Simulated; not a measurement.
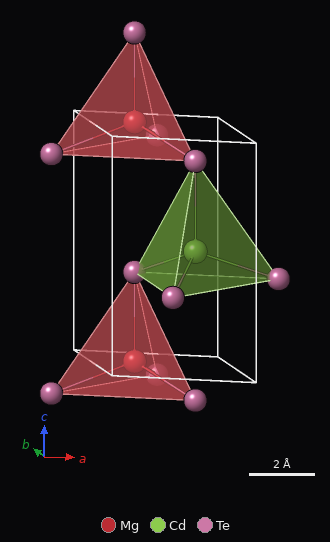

**Figure 1.** The input geometry (polyhedral view of the cell of the calculation, seen slightly off an axis; polyhedra are completed across the faces of the cell). An atom can appear more than once, as a periodic image.

**Run report: MgCdTe2, Wannier-function calculation**

The run: Wannier-function calculation of MgCdTe2 (P3m1, 4 atoms in the cell). Method and program: maximally localised Wannier functions of PBE bands, plane waves, PAW, no spin polarisation.

The structure was built on a prototype by a generator; it need not be a known phase. The geometry comes from this level: r2SCAN. It belongs to a series of runs on one base structure; here: anion s p.

Input file:
```yaml
crystal:
  lattice:
    - [4.6069516797, 0.0, 0.0]
    - [-2.3034758399, 3.9897371886, 0.0]
    - [0.0, 0.0, 7.5189831033]
  atoms:
    - { symbol: Mg, position: [0.3333333333, 0.6666666667, -0.0026559871] }
    - { symbol: Cd, position: [0.6666666667, 0.3333333333, 0.5019940827] }
    - { symbol: Te, position: [0.3333333333, 0.6666666667, 0.370750134] }
    - { symbol: Te, position: [0.6666666667, 0.3333333333, 0.8799117705] }
kpoints:
  mp_grid: { grid: [6, 6, 4] }
  band_path:
    path:
      - [[0.0, 0.0, 0.0], [0.5, 1.430226011838e-17, -3.983960043031e-18], [0.3333333333333, 0.3333333333333, -2.655973362021e-18], [0.0, 0.0, 0.0], [-6.651906641352e-35, 2.182636058524e-36, 0.5], [0.5, 1.467618967066e-17, 0.5], [0.3333333333333, 0.3333333333333, 0.5], [-6.651906641352e-35, 2.182636058524e-36, 0.5]]
      - [[0.5, 1.467618967066e-17, 0.5], [0.5, 1.430226011838e-17, -3.983960043031e-18]]
      - [[0.3333333333333, 0.3333333333333, 0.5], [0.3333333333333, 0.3333333333333, -2.655973362021e-18]]
    npoints: 10
hamiltonian:
  xc: pbe
scf:
  occupations: { method: fixed }
  n_extra_bands: 6
output:
  forces: false
  stress: false
  eigenvalues: true
  wannier:
    kmesh: [6, 6, 4]
    projections: [{ species: Te, l: s, shell: 5 }, { species: Te, l: p, shell: 5 }]
    minimise: true
    write_hr: true
    conv_tol: 1.0e-08
    max_iter: 3000
  write_density: true
  write_potential: true
  elf: true
  volumetric_format: npy
```

File wannier.win:
```
! dft wannier90 interface
! projections by site (counted from 0) and shell: 2 5S, 3 5S, 2 5P, 3 5P
! states of the run's bands (counted from 1): 19-20, 26-31
! their least projectability: 0.7890
num_bands = 8
num_wann  = 8
num_iter  = 2000
conv_tol = 1e-8
conv_window = 5
guiding_centres = true
write_hr = true

begin unit_cell_cart
Ang
         4.60695167968407   2.8867477468061507e-11                      0.0
       -2.303475839867035       3.9897371885993613                      0.0
                      0.0                      0.0             7.5189831033
end unit_cell_cart

begin atoms_frac
Mg       0.33333333333333326       0.6666666666666666            -0.0026559871
Cd        0.6666666666666666       0.3333333333333333             0.5019940827
Te       0.33333333333333326       0.6666666666666666              0.370750134
Te        0.6666666666666666       0.3333333333333333             0.8799117705
end atoms_frac

mp_grid = 6 6 4
```

Machine: 4 threads of Intel Xeon (Granite Rapids), 16 GiB of memory available, shared host.

Launch command:
```bash
dft run input.yaml --threads 4 --pin off --max-ram 3686MiB --backend cpu --events-out ev --progress --plain --runs-dir out
```

Log:
```
scf.n_extra_bands = 6 over 31 filled bands (N_el = 62.0): the run solves 37 bands
Engine: dft, x86_64-unknown-linux-gnu
Pseudopotentials: kind: paw
Pseudopotential: Mg, paw, valence charge 10, recommended cutoff 420 eV (normal), Mg.paw
Pseudopotential: Cd, paw, valence charge 20, recommended cutoff 420 eV (normal), Cd.paw
Pseudopotential: Te, paw, valence charge 16, recommended cutoff 420 eV (normal), Te.paw
Functional definition: PBE
  parameter kappa = 0.804
  parameter beta = 0.06672455060314922
  exchange = pbe_x(kappa = kappa, mu = beta*pi^2/3)
  correlation = pbe_c(beta = beta)
Crystal: 4 atoms, lattice volume = 138.203 Å³
Basis set: ecut = 420 eV, 2731 PW (Γ)
Bands: 37, of which v1, the nominal top of the filled ones, is band 31 counted from 1 (30 counted from 0)
Symmetry: 6 space group operations
Space group: P3m1 (ITA 156), of the structure as read, at distance tolerance 5.2e-5 Å
k-points: 24 of 144 (time reversal used)
Non-local potential: Mg, projectors of the file, l = 0: 3, l = 1: 2, l = 2: 1
Non-local potential: Cd, projectors of the file, l = 0: 3, l = 1: 2, l = 2: 2, l = 3: 1
Non-local potential: Te, projectors of the file, l = 0: 2, l = 1: 2, l = 2: 2, l = 3: 2
PAW form: soft (Blöchl's): semilocal exchange-correlation on the pseudo side does not see the compensation charge
PAW one-centre angular grid: Mg, 110 points (default); XC on 64 Gauss nodes
PAW one-centre angular grid: Cd, 590 points (default); XC on 64 Gauss nodes
PAW one-centre angular grid: Te, 590 points (default); XC on 64 Gauss nodes
Initial density: superposition of atomic densities (neutral atoms: chi_scale 0, normalization atom), corrected by the library's trained network
Initial wavefunctions: pseudopotential atomic-orbital guess
Functional: x = pbe(κ = 0.804, μ = 0.2195149727645171), c = pbe(β = 0.06672455060314922)
SCF iter   1: F=—  HF=-24140.835831 eV  |F-HF|=—  |Δ(HF+E_count)|=         —  Δρ=1.16e-3  dr2=5.76e-3  ethr=1.77e-3  ⟨swp⟩=5.0  Hψ=2964  notcnv=0  defer=95
preconditioner: auto → Resta (q_TF=auto, 2.387 Å⁻¹)  ε∞=3.6  [insulator: Δε(μ)=1.296 eV  Ē_g=10.001 eV  n_scr=34 (ndim 8)  ℏωp=16.1 eV  f_vac=0.160  ε∞_Penn≈3.6]
SCF iter   2: F=—  HF=-24140.834922 eV  |F-HF|=—  |Δ(HF+E_count)|=   9.09e-4  Δρ=6.31e-4  dr2=1.61e-3  ethr=9.29e-6  ⟨swp⟩=2.8  Hψ=1689  notcnv=0  defer=96
SCF iter   3: F=—  HF=-24140.834786 eV  |F-HF|=—  |Δ(HF+E_count)|=   1.35e-4  Δρ=2.70e-4  dr2=1.05e-4  ethr=2.59e-6  ⟨swp⟩=2.0  Hψ=1210  notcnv=0  defer=96
SCF iter   4: F=—  HF=-24140.834806 eV  |F-HF|=—  |Δ(HF+E_count)|=   1.99e-5  Δρ=9.17e-5  dr2=2.48e-5  ethr=1.69e-7  ⟨swp⟩=2.1  Hψ=1155  notcnv=0  defer=96
SCF iter   5: F=—  HF=-24140.834820 eV  |F-HF|=—  |Δ(HF+E_count)|=   1.36e-5  Δρ=3.36e-5  dr2=2.82e-6  ethr=4.00e-8  ⟨swp⟩=2.7  Hψ=1468  notcnv=0  defer=90
SCF iter   6: F=—  HF=-24140.834822 eV  |F-HF|=—  |Δ(HF+E_count)|=   2.17e-6  Δρ=1.40e-5  dr2=3.46e-7  ethr=4.54e-9  ⟨swp⟩=2.0  Hψ=1552  notcnv=0  defer=93
SCF iter   7: F=-24140.834822 eV  HF=-24140.834822 eV  |F-HF|=8.98e-8  |Δ(HF+E_count)|=   5.37e-7  Δρ=4.31e-6  dr2=4.11e-8  ethr=1.61e-10  ⟨swp⟩=10.5  Hψ=3840  notcnv=0
SCF 1 converged in 7 iterations: F = -24140.834822 eV  dr2 = 4.11e-8
  greatest PAW one-centre occupation: 1.000 electrons in one spin orbital (limit 2), on the Cd atom at site 1 (counted from 0), in its partial waves of l = 0
```

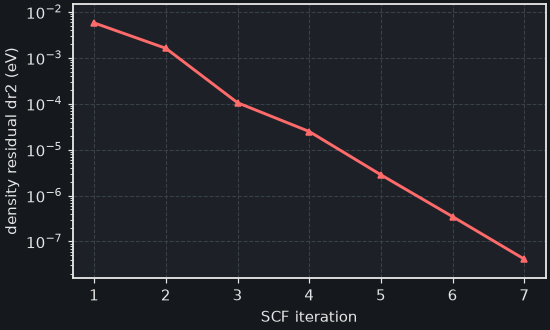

**Figure 2.** Convergence of the self-consistent field: density residual dr2 against the SCF iteration. The residual falls at every step.

```
NSCF: frozen V_eff on 93 k-points
NSCF: frozen V_eff on 26 k-points
the Wannier pass solved 26 of the 144 points of its mesh, and has the states at the others by symmetry: states obtained by the crystal's operations at points that were solved too leave a residual of 3.91e-13 eV (read by the count's bands and the next), within 5.56e-6 eV
SCF converged after 7 iterations
Free energy (F): -24140.834822 eV
Harris-Foulkes:  -24140.834822 eV  (|F-HF|=8.98e-8)
Internal energy: -24140.834822 eV  (E = F + TS)
E sigma→0 (E₀):  -24140.834822 eV
Fermi energy:    5.747054 eV
--- Per-component energies (eV) ---
  E_band       = -1482.069604
  E_kinetic    = 941.403225
  E_local      = -9073.631326  (includes V_loc(G=0)·N_el)
  E_nonlocal   = -490.796762
  E_hartree    = 4469.288312
  E_xc         = -453.965832
  E_vxc        = -466.874746  (∫ρ·V_xc dr)
  E_paw        = -13701.845172  (= ΣΔE_a)
  E_vpaw       = -1330.744922  (= ΣTr[D̂ρ^β])
  E_aug_tail   = -0.000326  (compensation charges beyond the density's cutoff)
  E_ewald      = -5831.286941
  E_smearing   = -0.000000  (= −TS)
  E_closure    = -0.000000  (closes the sum)
  Σ components = -24140.834822   (vs F -24140.834822, Δ=0.00e0)
--- Band table (eV; the first three rows and the last of 24) ---
  k-point 0: bands = ["-96.1016", "-69.7308", "-57.1649", "-57.1649", "-57.1638", "-36.4873", "-36.4843", "-36.4843", "-29.9226", "-29.9226", "-29.8967", "-29.8967", "-29.8945", "-29.8139", "-29.8002", "-29.8002", "-29.7757", "-29.7757", "-4.9409", "-4.4572", "-2.1955", "-2.1955", "-1.9982", "-1.9982", "-1.9354", "1.9249", "4.9563", "4.9563", "5.6200", "5.7471", "5.7471", "7.0695", "8.1895", "10.5993", "10.5993", "10.8908", "11.6106"]
  k-point 1: bands = ["-96.1016", "-69.7308", "-57.1649", "-57.1649", "-57.1638", "-36.4873", "-36.4843", "-36.4843", "-29.9226", "-29.9226", "-29.8967", "-29.8967", "-29.8945", "-29.8139", "-29.8002", "-29.8002", "-29.7757", "-29.7757", "-4.8806", "-4.5220", "-2.1956", "-2.1956", "-1.9984", "-1.9984", "-1.9882", "2.2998", "4.7017", "5.0139", "5.0139", "5.6722", "5.6722", "7.6953", "8.4840", "10.6365", "10.6633", "10.6633", "11.3735"]
  k-point 2: bands = ["-96.1016", "-69.7308", "-57.1649", "-57.1649", "-57.1638", "-36.4873", "-36.4843", "-36.4843", "-29.9226", "-29.9226", "-29.8967", "-29.8967", "-29.8945", "-29.8139", "-29.8002", "-29.8002", "-29.7757", "-29.7757", "-4.7782", "-4.6290", "-2.1956", "-2.1956", "-2.0374", "-1.9986", "-1.9986", "3.0025", "3.7041", "5.0878", "5.0878", "5.5812", "5.5812", "8.0305", "8.7423", "10.8310", "10.8310", "10.9626", "11.0524"]
  k-point 23: bands = ["-96.1016", "-69.7308", "-57.1649", "-57.1649", "-57.1638", "-36.4872", "-36.4843", "-36.4843", "-29.9224", "-29.9224", "-29.8968", "-29.8967", "-29.8942", "-29.8135", "-29.8004", "-29.8002", "-29.7756", "-29.7755", "-4.4827", "-4.2257", "-2.1315", "-2.0214", "-2.0061", "-1.9970", "-1.6136", "1.8034", "2.5115", "3.4811", "3.6284", "4.7612", "4.8702", "8.6473", "9.4358", "10.4949", "11.0683", "11.6236", "11.8449"]
Wannier search: line search 1 of at most 3000: gauge-dependent spread (as the search counts it) 4.7621646 Å², largest recent change 7.4e-1 Å² and fall left 5.3e-2 Å² against conv_tol 1.0e-8 Å², 0 stops escaped
```

File rho_z.tsv:
```
# z_ang	rho[e/angstrom^3]
# format = dft-planar-average/11
# lattice	4.606951680	0.000000000	0.000000000
# lattice	-2.303475840	3.989737189	0.000000000
# lattice	0.000000000	0.000000000	7.518983103
# sites	4
# site	12	-0.000000000	2.659824792	-0.019970322
# site	48	2.303475840	1.329912396	3.774485026
# site	52	-0.000000000	2.659824792	2.787663993
# site	52	2.303475840	1.329912396	6.616041735
0.000000	8.395516e-1
0.139240	6.849418e-1
0.278481	4.316641e-1
0.417721	2.167621e-1
0.556962	1.026348e-1
0.696202	6.196002e-2
0.835443	4.944975e-2
0.974683	4.572288e-2
1.113923	4.672074e-2
1.253164	5.143496e-2
1.392404	5.971114e-2
1.531645	7.213537e-2
1.670885	8.933363e-2
1.810126	1.123151e-1
1.949366	1.426691e-1
2.088606	1.946459e-1
2.227847	2.954889e-1
2.367087	4.547163e-1
2.506328	6.431366e-1
2.645568	8.044347e-1
2.784809	8.861623e-1
2.924049	8.737014e-1
3.063289	8.091316e-1
3.202530	7.737842e-1
3.341770	8.355603e-1
3.481011	9.934253e-1
3.620251	1.162942e0
3.759492	1.229609e0
3.898732	1.134925e0
4.037972	9.081868e-1
4.177213	6.319827e-1
4.316453	3.887396e-1
4.455694	2.214913e-1
4.594934	1.284698e-1
4.734175	8.417146e-2
4.873415	6.479257e-2
5.012655	5.808700e-2
5.151896	5.916493e-2
5.291136	6.625628e-2
5.430377	7.901906e-2
5.569617	9.803779e-2
5.708858	1.238514e-1
5.848098	1.623845e-1
5.987338	2.364270e-1
6.126579	3.679361e-1
6.265819	5.461360e-1
6.405060	7.234495e-1
6.544300	8.385239e-1
6.683541	8.493910e-1
6.822781	7.607966e-1
6.962021	6.406669e-1
7.101262	5.957433e-1
7.240502	6.796917e-1
7.379743	8.131889e-1
```

File v_z.tsv:
```
# z_ang	v_es[eV]	v_tot[eV]
# format = dft-planar-average/11
# xc	pbe
# density_cutoff_ev	1680
# datasets	Mg=:simpson_from_first_knot:soft	Cd=:simpson_from_first_knot:soft	Te=:simpson_from_first_knot:soft
# lattice	4.606951680	0.000000000	0.000000000
# lattice	-2.303475840	3.989737189	0.000000000
# lattice	0.000000000	0.000000000	7.518983103
# sites	4
# site	12	-0.000000000	2.659824792	-0.019970322
# site	48	2.303475840	1.329912396	3.774485026
# site	52	-0.000000000	2.659824792	2.787663993
# site	52	2.303475840	1.329912396	6.616041735
0.000000	7.065381e-2	-8.840509e0
0.139240	1.430241e0	-6.947720e0
0.278481	3.054163e0	-4.716745e0
0.417721	4.699022e0	-2.403159e0
0.556962	6.171136e0	-2.844481e-1
0.696202	7.294593e0	1.393064e0
0.835443	8.089725e0	2.487383e0
0.974683	8.676431e0	3.225151e0
1.113923	9.116587e0	3.745843e0
1.253164	9.392257e0	3.948214e0
1.392404	9.486071e0	3.832734e0
1.531645	9.369397e0	3.444797e0
1.670885	8.974881e0	2.754931e0
1.810126	8.169216e0	1.527323e0
1.949366	7.122429e0	-2.108996e-2
2.088606	6.293709e0	-1.405000e0
2.227847	5.986346e0	-2.310515e0
2.367087	6.215348e0	-2.677343e0
2.506328	6.733849e0	-2.679564e0
2.645568	7.116822e0	-2.737043e0
2.784809	6.865110e0	-3.374399e0
2.924049	5.771498e0	-4.822185e0
3.063289	4.138571e0	-6.753299e0
3.202530	2.502652e0	-8.577004e0
3.341770	1.326348e0	-9.820331e0
3.481011	8.720482e-1	-1.023438e1
3.620251	1.172593e0	-9.798077e0
3.759492	1.998543e0	-8.679162e0
3.898732	2.937693e0	-7.273847e0
4.037972	3.794982e0	-5.789813e0
4.177213	4.658617e0	-4.188455e0
4.316453	5.568146e0	-2.473702e0
4.455694	6.538944e0	-6.836475e-1
4.594934	7.541439e0	1.091928e0
4.734175	8.452436e0	2.629669e0
4.873415	9.101991e0	3.625344e0
5.012655	9.457850e0	4.012215e0
5.151896	9.598172e0	4.054800e0
5.291136	9.527393e0	3.825131e0
5.430377	9.222442e0	3.240160e0
5.569617	8.567114e0	2.178612e0
5.708858	7.536038e0	6.454222e-1
5.848098	6.499269e0	-9.299927e-1
5.987338	5.876897e0	-2.136091e0
6.126579	5.824859e0	-2.765756e0
6.265819	6.219056e0	-2.883087e0
6.405060	6.716541e0	-2.753928e0
6.544300	6.881559e0	-2.843854e0
6.683541	6.383445e0	-3.513084e0
6.822781	5.116023e0	-4.886732e0
6.962021	3.274635e0	-6.758309e0
7.101262	1.342444e0	-8.591862e0
7.240502	-8.471881e-2	-9.771694e0
7.379743	-5.437248e-1	-9.884536e0
```

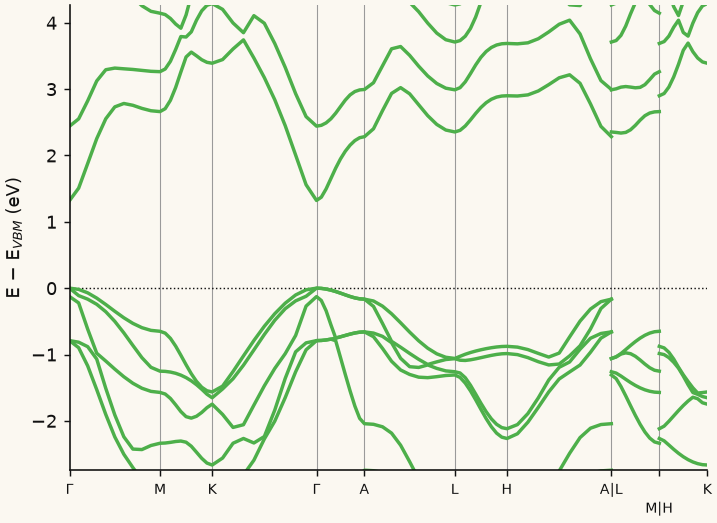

**Figure 3.** Band structure along Γ–M–K–Γ–A–L–H–A|L–M|H–K, with energies from the valence-band top. There is a gap of 1.32 eV on this path, direct, at Γ.

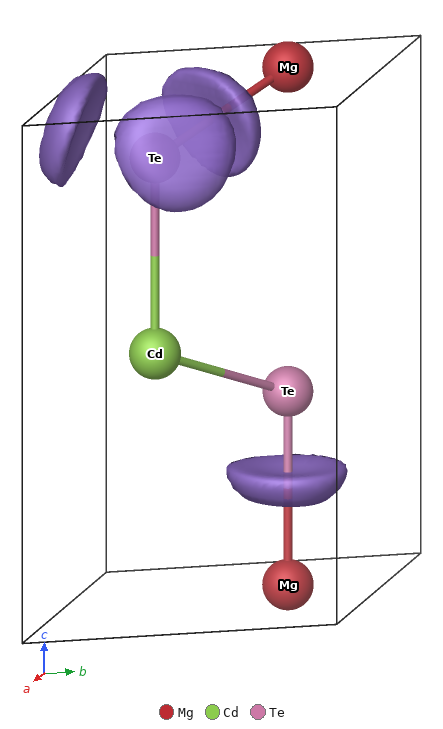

**Figure 4.** Isosurface of the electron localisation function at 0.75 (purple), seen slightly off an axis. Core shells and regions of very low density are left out. Sticks mark near contacts. The outline is the cell set on symmetry axes. The ELF exceeds this value in four lobes of the valence shell of Te pointing towards Mg, counted in one cell of 4 atoms. Along the contacts the grid gives the following. Mg–Te (2.80 Å): the ELF is about 0.85 at the midpoint. Cd–Te (2.84 Å): the ELF is about 0.50 at the midpoint. The fields are those of the smooth PAW valence density.

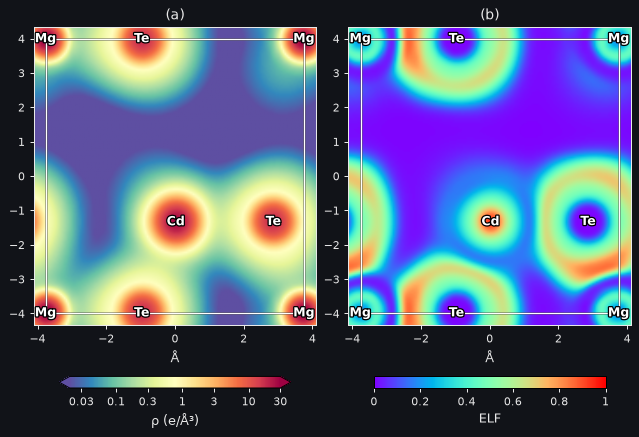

**Figure 5.** (a) valence charge density (pseudo); (b) ELF on the (110) plane of the conventional cell. The section cuts through Mg, Cd and Te sites. Mg–Te (2.80 Å): ρ at the midpoint is about 0.31 e/Å³; the ELF is about 0.85 at the midpoint. Cd–Te (2.84 Å): the density is about 0.34 e/Å³ at the midpoint; the ELF is about 0.50 at the midpoint. Away from the nuclei the density in this plane falls to 0.005 e/Å³ at its lowest. The strong features right at Cd lie inside the PAW spheres (semicore, d or f shells) and say nothing about bonding.

Key numbers:

```csv
quantity,value
outcome,converged
space group (tolerance 0.01 Å),P3m1 (156)
electrons treated,62
free energy,−24140.8348 eV
total spread of the Wannier functions,19.850 Å²
Fermi energy,5.747 eV
gap on the k-point mesh,1.32 eV
wall time,4.9 s (CPU time 18 s)
peak memory,0.65 GiB
```

Spin-orbit coupling is left out, which matters for Te.
